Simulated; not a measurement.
PbI2: geometry relaxation (part 1 of 2)

System: PbI2 (P-3m1, 3 atoms in the cell).
Method: DFT PBE, scalar-relativistic, plane waves, PAW, no spin polarisation.

Figures and captions count atoms from 1; the log counts them from 0 in places.

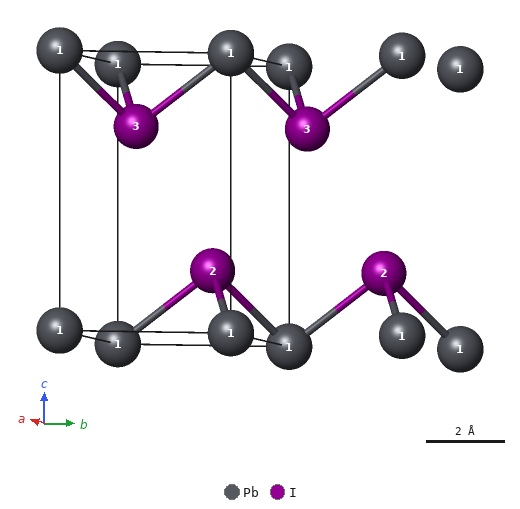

Fig. 1: The structure as given in the input (ball-and-stick view of the cell of the calculation, repeated 1 × 2 × 1, seen at an oblique angle; atoms are numbered from 1 in the order of the input). Near neighbours in the crystal (not all of them lie inside the picture): Pb has 6 I at 3.17 Å; I has 3 Pb at 3.17 Å.

## Input
```yaml
crystal:
  lattice:
    - [4.4918522096, 0.0, 0.0]
    - [-2.2459261048, 3.8900581235, 0.0]
    - [0.0, 0.0, 7.2462898853]
  atoms:
    - { symbol: Pb, position: [0.0, 0.0, 0.0] }
    - { symbol: I, position: [0.3333333333, 0.6666666667, 0.252] }
    - { symbol: I, position: [0.6666666667, 0.3333333333, 0.748] }
basis:
  ecutwfc: 420
  ecutrho_ratio: 4
kpoints:
  mp_grid: { grid: [10, 10, 6] }
hamiltonian:
  xc: pbe
scf:
  occupations: { method: gaussian, width: 0.05 }
output:
  forces: true
  stress: true
  eigenvalues: true
relax:
  f_tol: 0.01
  max_steps: 60
  cell: { stress_tol: 0.04 }
```

Hardware: 8 threads of Arm Neoverse V2, 24 GiB of memory available, shared host.

Command:
```bash
dft run input.yaml --threads 8 --pin off --max-ram 15360MiB --backend cpu --events-out ev --progress --plain --runs-dir out
```

## Output
```
Engine: dft, aarch64-unknown-linux-gnu
Pseudopotentials: kind: paw
Pseudopotential: Pb, paw, valence charge 14, recommended cutoff 420 eV (normal), Pb.paw
Pseudopotential: I, paw, valence charge 17, recommended cutoff 420 eV (normal), I.paw
Functional definition: PBE
  parameter kappa = 0.804
  parameter beta = 0.06672455060314922
  exchange = pbe_x(kappa = kappa, mu = beta*pi^2/3)
  correlation = pbe_c(beta = beta)
Crystal: 3 atoms, lattice volume = 126.619 Å³
Basis set: ecut = 420 eV, 2503 PW (Γ), exchange–correlation on 64×64×100 points (8 copies of the dense FFT grid, shifted against one another)
Bands: 29, of which v1, the nominal top of the filled ones, is band 24 counted from 1 (23 counted from 0)
Symmetry: 12 space group operations
Space group: P-3m1 (ITA 164), of the structure as read, at distance tolerance 5.0e-5 Å
k-points: 72 of 600
Non-local potential: Pb, projectors of the file, l = 0: 2, l = 1: 2, l = 2: 2, l = 3: 2
Non-local potential: I, projectors of the file, l = 0: 2, l = 1: 2, l = 2: 2, l = 3: 2
PAW form: soft (Blöchl's): semilocal exchange-correlation on the pseudo side does not see the compensation charge
PAW one-centre angular grid: Pb, 590 points (default); XC on 64 Gauss nodes
PAW one-centre angular grid: I, 590 points (default); XC on 64 Gauss nodes
Initial density: superposition of atomic densities (neutral atoms: chi_scale 0, normalization atom), corrected by the library's trained network
Initial wavefunctions: pseudopotential atomic-orbital guess
Functional: x = pbe(κ = 0.804, μ = 0.2195149727645171), c = pbe(β = 0.06672455060314922)
SCF iter   1: F=—  HF=-26934.139093 eV  |F-HF|=—  |Δ(HF+E_count)|=         —  Δρ=7.11e-4  dr2=5.92e-4  ethr=1.77e-3  ⟨swp⟩=8.6  Hψ=10627  notcnv=0
preconditioner: auto → Resta (q_TF=auto, 2.321 Å⁻¹)  ε∞=2.7  [insulator: Δε(μ)=2.346 eV  Ē_g=13.514 eV  σ=0.050 eV  W_gap=1.00  n_scr=22 (ndim 8)  ℏωp=17.5 eV  f_vac=0.150  D(μ)=0.00/eV (n_scr^D=0)  ε∞_Penn≈2.7]
SCF iter   2: F=—  HF=-26934.137560 eV  |F-HF|=—  |Δ(HF+E_count)|=   1.53e-3  Δρ=4.68e-4  dr2=2.63e-4  ethr=1.23e-6  ⟨swp⟩=3.0  Hψ=4901  notcnv=0  defer=11
SCF iter   3: F=—  HF=-26934.137632 eV  |F-HF|=—  |Δ(HF+E_count)|=   7.21e-5  Δρ=2.36e-4  dr2=4.65e-5  ethr=5.48e-7  ⟨swp⟩=2.9  Hψ=3605  notcnv=0  defer=11
SCF iter   4: F=—  HF=-26934.137727 eV  |F-HF|=—  |Δ(HF+E_count)|=   9.45e-5  Δρ=5.24e-5  dr2=3.01e-6  ethr=9.69e-8  ⟨swp⟩=2.0  Hψ=3024  notcnv=0  defer=11
SCF iter   5: F=—  HF=-26934.137734 eV  |F-HF|=—  |Δ(HF+E_count)|=   7.03e-6  Δρ=2.86e-5  dr2=1.13e-6  ethr=6.28e-9  ⟨swp⟩=2.0  Hψ=2664  notcnv=0  defer=11
SCF iter   6: F=-26934.137734 eV  HF=-26934.137734 eV  |F-HF|=1.07e-8  |Δ(HF+E_count)|=   4.72e-7  Δρ=6.49e-6  dr2=3.81e-8  ethr=2.08e-10  ⟨swp⟩=9.4  Hψ=12036  notcnv=0
SCF 1 converged in 6 iterations: F = -26934.137734 eV  dr2 = 3.81e-8
  greatest PAW one-centre occupation: 0.999 electrons in one spin orbital (limit 2), on the I atom at site 2 (counted from 0), in its partial waves of l = 2
relax step   1: F+E_penalty+E_count = -26934.13773438 eV  Δ(F+E_penalty+E_count) = +0.000e0 eV  max|allowed force component| = 4.743e-1 eV/Å  Δτ_max = 0.0000 Å  P = +2.824 GPa  Ω = 126.619 Å³  (6 SCF iters, dr2 threshold 1.00e-7 eV, accepted)
Crystal: 3 atoms, lattice volume = 135.567 Å³
Basis set: ecut = 420 eV, 2671 PW (Γ), exchange–correlation on 64×64×100 points (8 copies of the dense FFT grid, shifted against one another)
Initial density: handed on by an earlier stage of this run
Initial wavefunctions: those handed on with the density
iter 1 solved again at ethr=7.59e-5 eV; its pass at ethr=3.10e-3 eV (dr2=3.64e-2 eV) is discarded
SCF iter   1: F=—  HF=-26934.243264 eV  |F-HF|=—  |Δ(HF+E_count)|=         —  Δρ=2.69e-3  dr2=3.44e-2  ethr=7.59e-5  ⟨swp⟩=2.1  Hψ=12798  notcnv=0
preconditioner: auto → Resta (q_TF=auto, 2.295 Å⁻¹)  ε∞=2.6  [insulator: Δε(μ)=2.414 eV  Ē_g=13.269 eV  σ=0.050 eV  W_gap=1.00  n_scr=22 (ndim 8)  ℏωp=16.9 eV  f_vac=0.159  D(μ)=0.00/eV (n_scr^D=0)  ε∞_Penn≈2.6]
SCF iter   2: F=—  HF=-26934.234867 eV  |F-HF|=—  |Δ(HF+E_count)|=   8.40e-3  Δρ=1.15e-3  dr2=2.47e-3  ethr=7.16e-5  ⟨swp⟩=3.0  Hψ=2821  notcnv=0
SCF iter   3: F=—  HF=-26934.234480 eV  |F-HF|=—  |Δ(HF+E_count)|=   3.87e-4  Δρ=4.86e-4  dr2=3.84e-4  ethr=5.15e-6  ⟨swp⟩=2.1  Hψ=2675  notcnv=0
SCF iter   4: F=—  HF=-26934.234484 eV  |F-HF|=—  |Δ(HF+E_count)|=   4.16e-6  Δρ=9.32e-5  dr2=1.82e-5  ethr=8.00e-7  ⟨swp⟩=2.0  Hψ=2772  notcnv=0
SCF iter   5: F=—  HF=-26934.234485 eV  |F-HF|=—  |Δ(HF+E_count)|=   3.33e-7  Δρ=3.26e-5  dr2=1.82e-6  ethr=3.79e-8  ⟨swp⟩=2.2  Hψ=3274  notcnv=0
SCF iter   6: F=-26934.234488 eV  HF=-26934.234488 eV  |F-HF|=8.24e-8  |Δ(HF+E_count)|=   3.64e-6  Δρ=7.16e-6  dr2=1.81e-7  ethr=6.25e-10  ⟨swp⟩=8.7  Hψ=10787  notcnv=0
SCF 2 converged in 6 iterations: F = -26934.234488 eV  dr2 = 1.81e-7
relax step   2: F+E_penalty+E_count = -26934.23448827 eV  Δ(F+E_penalty+E_count) = -9.675e-2 eV  max|allowed force component| = 1.131e-1 eV/Å  Δτ_max = 0.0597 Å  P = +0.107 GPa  Ω = 135.567 Å³  energy of the carried Pulay correction = -8.764e-4 eV  (6 SCF iters, dr2 threshold 3.00e-7 eV, accepted)
Crystal: 3 atoms, lattice volume = 140.960 Å³
Basis set: ecut = 420 eV, 2779 PW (Γ), exchange–correlation on 64×64×100 points (8 copies of the dense FFT grid, shifted against one another)
iter 1 solved again at ethr=6.33e-6 eV; its pass at ethr=3.10e-3 eV (dr2=3.04e-3 eV) is discarded
SCF iter   1: F=—  HF=-26934.247769 eV  |F-HF|=—  |Δ(HF+E_count)|=         —  Δρ=1.86e-3  dr2=3.37e-3  ethr=6.33e-6  ⟨swp⟩=2.7  Hψ=13673  notcnv=0
preconditioner: auto → Resta (q_TF=auto, 2.280 Å⁻¹)  ε∞=2.6  [insulator: Δε(μ)=2.414 eV  Ē_g=13.292 eV  σ=0.050 eV  W_gap=1.00  n_scr=22 (ndim 8)  ℏωp=16.5 eV  f_vac=0.190  D(μ)=0.00/eV (n_scr^D=0)  ε∞_Penn≈2.6]
SCF iter   2: F=—  HF=-26934.247157 eV  |F-HF|=—  |Δ(HF+E_count)|=   6.12e-4  Δρ=9.84e-4  dr2=7.53e-4  ethr=6.33e-6  ⟨swp⟩=2.3  Hψ=2931  notcnv=0
SCF iter   3: F=—  HF=-26934.247084 eV  |F-HF|=—  |Δ(HF+E_count)|=   7.29e-5  Δρ=2.23e-4  dr2=7.72e-5  ethr=1.57e-6  ⟨swp⟩=2.3  Hψ=2861  notcnv=0
SCF iter   4: F=—  HF=-26934.247102 eV  |F-HF|=—  |Δ(HF+E_count)|=   1.73e-5  Δρ=5.22e-5  dr2=4.40e-6  ethr=1.61e-7  ⟨swp⟩=2.9  Hψ=3727  notcnv=0
SCF iter   5: F=—  HF=-26934.247106 eV  |F-HF|=—  |Δ(HF+E_count)|=   4.11e-6  Δρ=1.29e-5  dr2=3.38e-7  ethr=9.16e-9  ⟨swp⟩=2.1  Hψ=2839  notcnv=0
SCF iter   6: F=-26934.247106 eV  HF=-26934.247106 eV  |F-HF|=4.32e-8  |Δ(HF+E_count)|=   1.70e-7  Δρ=3.59e-6  dr2=1.57e-8  ethr=6.25e-10  ⟨swp⟩=7.8  Hψ=9606  notcnv=0
SCF 3 converged in 6 iterations: F = -26934.247106 eV  dr2 = 1.57e-8
relax step   3: F+E_penalty+E_count = -26934.24710583 eV  Δ(F+E_penalty+E_count) = -1.262e-2 eV  max|allowed force component| = 1.785e-2 eV/Å  Δτ_max = 0.0781 Å  P = +0.073 GPa  Ω = 140.960 Å³  energy of the carried Pulay correction = -1.376e-3 eV  (6 SCF iters, dr2 threshold 3.00e-7 eV, accepted)
Crystal: 3 atoms, lattice volume = 143.398 Å³
Basis set: ecut = 420 eV, 2803 PW (Γ), exchange–correlation on 64×64×100 points (8 copies of the dense FFT grid, shifted against one another)
iter 1 solved again at ethr=1.01e-6 eV; its pass at ethr=3.10e-3 eV (dr2=4.86e-4 eV) is discarded
SCF iter   1: F=—  HF=-26934.248549 eV  |F-HF|=—  |Δ(HF+E_count)|=         —  Δρ=7.29e-4  dr2=5.07e-4  ethr=1.01e-6  ⟨swp⟩=3.0  Hψ=14117  notcnv=0
preconditioner: auto → Resta (q_TF=auto, 2.273 Å⁻¹)  ε∞=2.5  [insulator: Δε(μ)=2.400 eV  Ē_g=13.284 eV  σ=0.050 eV  W_gap=1.00  n_scr=22 (ndim 8)  ℏωp=16.4 eV  f_vac=0.205  D(μ)=0.00/eV (n_scr^D=0)  ε∞_Penn≈2.5]
SCF iter   2: F=—  HF=-26934.248458 eV  |F-HF|=—  |Δ(HF+E_count)|=   9.10e-5  Δρ=3.75e-4  dr2=9.35e-5  ethr=1.01e-6  ⟨swp⟩=3.0  Hψ=3814  notcnv=0
SCF iter   3: F=—  HF=-26934.248453 eV  |F-HF|=—  |Δ(HF+E_count)|=   5.32e-6  Δρ=1.09e-4  dr2=1.19e-5  ethr=1.95e-7  ⟨swp⟩=1.0  Hψ=2089  notcnv=0
SCF iter   4: F=—  HF=-26934.248455 eV  |F-HF|=—  |Δ(HF+E_count)|=   2.02e-6  Δρ=1.83e-5  dr2=4.51e-7  ethr=2.47e-8  ⟨swp⟩=2.6  Hψ=3212  notcnv=0
SCF iter   5: F=—  HF=-26934.248456 eV  |F-HF|=—  |Δ(HF+E_count)|=   4.56e-7  Δρ=4.60e-6  dr2=4.57e-8  ethr=9.40e-10  ⟨swp⟩=2.3  Hψ=3821  notcnv=0
SCF iter   6: F=-26934.248456 eV  HF=-26934.248456 eV  |F-HF|=5.64e-9  |Δ(HF+E_count)|=   3.16e-8  Δρ=1.52e-6  dr2=3.54e-9  ethr=6.35e-11  ⟨swp⟩=7.1  Hψ=9537  notcnv=0
SCF 4 converged in 6 iterations: F = -26934.248456 eV  dr2 = 3.54e-9
relax step   4: F+E_penalty+E_count = -26934.24845567 eV  Δ(F+E_penalty+E_count) = -1.350e-3 eV  max|allowed force component| = 3.038e-3 eV/Å  Δτ_max = 0.0307 Å  P = +0.036 GPa  Ω = 143.398 Å³  energy of the carried Pulay correction = -1.596e-3 eV  (6 SCF iters, dr2 threshold 3.05e-8 eV, accepted)
Crystal: 3 atoms, lattice volume = 144.507 Å³
iter 1 solved again at ethr=2.54e-7 eV; its pass at ethr=3.10e-3 eV (dr2=1.22e-4 eV) is discarded
SCF iter   1: F=—  HF=-26934.249134 eV  |F-HF|=—  |Δ(HF+E_count)|=         —  Δρ=3.16e-4  dr2=6.43e-5  ethr=2.54e-7  ⟨swp⟩=2.6  Hψ=13926  notcnv=0
preconditioner: auto → Resta (q_TF=auto, 2.270 Å⁻¹)  ε∞=2.5  [insulator: Δε(μ)=2.411 eV  Ē_g=13.281 eV  σ=0.050 eV  W_gap=1.00  n_scr=34 (ndim 8)  ℏωp=16.3 eV  f_vac=0.211  D(μ)=0.00/eV (n_scr^D=0)  ε∞_Penn≈2.5]
SCF iter   2: F=—  HF=-26934.249133 eV  |F-HF|=—  |Δ(HF+E_count)|=   1.70e-6  Δρ=1.64e-4  dr2=1.47e-5  ethr=1.34e-7  ⟨swp⟩=2.9  Hψ=3828  notcnv=0
SCF iter   3: F=—  HF=-26934.249140 eV  |F-HF|=—  |Δ(HF+E_count)|=   7.68e-6  Δρ=3.65e-5  dr2=1.42e-6  ethr=3.06e-8  ⟨swp⟩=2.0  Hψ=2409  notcnv=0
SCF iter   4: F=—  HF=-26934.249141 eV  |F-HF|=—  |Δ(HF+E_count)|=   1.14e-6  Δρ=6.71e-6  dr2=9.46e-8  ethr=2.97e-9  ⟨swp⟩=3.0  Hψ=3816  notcnv=0
SCF iter   5: F=-26934.249142 eV  HF=-26934.249142 eV  |F-HF|=5.81e-9  |Δ(HF+E_count)|=   1.47e-7  Δρ=2.07e-6  dr2=8.99e-9  ethr=8.65e-11  ⟨swp⟩=7.5  Hψ=9082  notcnv=0
SCF 5 converged in 5 iterations: F = -26934.249142 eV  dr2 = 8.99e-9
relax step   5: F+E_penalty+E_count = -26934.24914153 eV  Δ(F+E_penalty+E_count) = -6.859e-4 eV  max|allowed force component| = 2.383e-3 eV/Å  Δτ_max = 0.0129 Å  P = +0.019 GPa  Ω = 144.507 Å³  energy of the carried Pulay correction = -1.695e-3 eV  (5 SCF iters, dr2 threshold 4.15e-8 eV, accepted)
Crystal: 3 atoms, lattice volume = 147.252 Å³
Basis set: ecut = 420 eV, 2875 PW (Γ), exchange–correlation on 64×64×100 points (8 copies of the dense FFT grid, shifted against one another)
iter 1 solved again at ethr=8.45e-7 eV; its pass at ethr=3.10e-3 eV (dr2=4.05e-4 eV) is discarded
SCF iter   1: F=—  HF=-26934.249890 eV  |F-HF|=—  |Δ(HF+E_count)|=         —  Δρ=8.25e-4  dr2=4.26e-4  ethr=8.45e-7  ⟨swp⟩=2.6  Hψ=14971  notcnv=0
preconditioner: auto → Resta (q_TF=auto, 2.263 Å⁻¹)  ε∞=2.5  [insulator: Δε(μ)=2.436 eV  Ē_g=13.273 eV  σ=0.050 eV  W_gap=1.00  n_scr=34 (ndim 8)  ℏωp=16.2 eV  f_vac=0.226  D(μ)=0.00/eV (n_scr^D=0)  ε∞_Penn≈2.5]
SCF iter   2: F=—  HF=-26934.249932 eV  |F-HF|=—  |Δ(HF+E_count)|=   4.19e-5  Δρ=4.34e-4  dr2=1.09e-4  ethr=8.45e-7  ⟨swp⟩=2.2  Hψ=3818  notcnv=0
SCF iter   3: F=—  HF=-26934.249991 eV  |F-HF|=—  |Δ(HF+E_count)|=   5.91e-5  Δρ=7.38e-5  dr2=9.23e-6  ethr=2.27e-7  ⟨swp⟩=2.0  Hψ=2540  notcnv=0
SCF iter   4: F=—  HF=-26934.249996 eV  |F-HF|=—  |Δ(HF+E_count)|=   5.49e-6  Δρ=1.83e-5  dr2=7.50e-7  ethr=1.92e-8  ⟨swp⟩=3.0  Hψ=3808  notcnv=0
SCF iter   5: F=—  HF=-26934.249998 eV  |F-HF|=—  |Δ(HF+E_count)|=   1.07e-6  Δρ=5.70e-6  dr2=8.18e-8  ethr=1.56e-9  ⟨swp⟩=2.0  Hψ=2736  notcnv=0
SCF iter   6: F=-26934.249998 eV  HF=-26934.249998 eV  |F-HF|=8.57e-9  |Δ(HF+E_count)|=   4.83e-8  Δρ=1.47e-6  dr2=3.83e-9  ethr=4.63e-11  ⟨swp⟩=7.3  Hψ=10184  notcnv=0
SCF 6 converged in 6 iterations: F = -26934.249998 eV  dr2 = 3.83e-9
relax step   6: F+E_penalty+E_count = -26934.24999758 eV  Δ(F+E_penalty+E_count) = -8.561e-4 eV  max|allowed force component| = 1.209e-3 eV/Å  Δτ_max = 0.0331 Å  P = +0.007 GPa  Ω = 147.252 Å³  energy of the carried Pulay correction = -1.935e-3 eV  (6 SCF iters, dr2 threshold 2.22e-8 eV, accepted)
Crystal: 3 atoms, lattice volume = 147.768 Å³
Basis set: ecut = 420 eV, 2925 PW (Γ), exchange–correlation on 64×64×100 points (8 copies of the dense FFT grid, shifted against one another)
iter 1 solved again at ethr=1.68e-7 eV; its pass at ethr=3.10e-3 eV (dr2=8.04e-5 eV) is discarded
SCF iter   1: F=—  HF=-26934.249980 eV  |F-HF|=—  |Δ(HF+E_count)|=         —  Δρ=1.52e-4  dr2=1.44e-5  ethr=1.68e-7  ⟨swp⟩=3.3  Hψ=13580  notcnv=0
preconditioner: auto → Resta (q_TF=auto, 2.262 Å⁻¹)  ε∞=2.5  [insulator: Δε(μ)=2.435 eV  Ē_g=13.271 eV  σ=0.050 eV  W_gap=1.00  n_scr=34 (ndim 8)  ℏωp=16.2 eV  f_vac=0.228  D(μ)=0.00/eV (n_scr^D=0)  ε∞_Penn≈2.5]
SCF iter   2: F=—  HF=-26934.249979 eV  |F-HF|=—  |Δ(HF+E_count)|=   7.89e-7  Δρ=7.86e-5  dr2=3.55e-6  ethr=2.99e-8  ⟨swp⟩=2.2  Hψ=3816  notcnv=0
SCF iter   3: F=—  HF=-26934.249982 eV  |F-HF|=—  |Δ(HF+E_count)|=   3.09e-6  Δρ=1.45e-5  dr2=3.03e-7  ethr=7.39e-9  ⟨swp⟩=2.0  Hψ=2494  notcnv=0
SCF iter   4: F=—  HF=-26934.249982 eV  |F-HF|=—  |Δ(HF+E_count)|=   2.22e-7  Δρ=3.40e-6  dr2=2.51e-8  ethr=6.32e-10  ⟨swp⟩=3.0  Hψ=3816  notcnv=0
SCF iter   5: F=—  HF=-26934.249982 eV  |F-HF|=—  |Δ(HF+E_count)|=   3.53e-8  Δρ=1.08e-6  dr2=2.69e-9  ethr=5.23e-11  ⟨swp⟩=2.0  Hψ=2736  notcnv=0
SCF iter   6: F=—  HF=-26934.249982 eV  |F-HF|=—  |Δ(HF+E_count)|=   1.88e-9  Δρ=2.97e-7  dr2=1.44e-10  ethr=5.61e-12  ⟨swp⟩=2.0  Hψ=3524  notcnv=0
SCF iter   7: F=-26934.249982 eV  HF=-26934.249982 eV  |F-HF|=1.82e-11  |Δ(HF+E_count)|=  3.49e-10  Δρ=6.22e-8  dr2=7.50e-12  ethr=1.00e-12  ⟨swp⟩=7.4  Hψ=10608  notcnv=0
SCF 7 converged in 7 iterations: F = -26934.249982 eV  dr2 = 7.50e-12
relax step   7: F+E_penalty+E_count = -26934.24998208 eV  Δ(F+E_penalty+E_count) = +1.550e-5 eV  max|allowed force component| = 3.653e-4 eV/Å  Δτ_max = 0.0059 Å  P = +0.003 GPa  Ω = 147.768 Å³  energy of the carried Pulay correction = -1.980e-3 eV  (7 SCF iters, accepted)
Basis set: ecut = 420 eV, 2925 PW (Γ), exchange–correlation on 64×64×108 points (8 copies of the dense FFT grid, shifted against one another)
Initial wavefunctions: pseudopotential atomic-orbital guess (no wavefunctions were taken with the density)
iter 1 solved again at ethr=2.04e-6 eV; its pass at ethr=3.10e-3 eV (dr2=9.78e-4 eV) is discarded
```

Timing: the PBE cell relaxation behind this (3 atoms in its input) took 16 s of wall time on 8 threads of Arm Neoverse V2. The machine was shared with other jobs. The program was a development build.
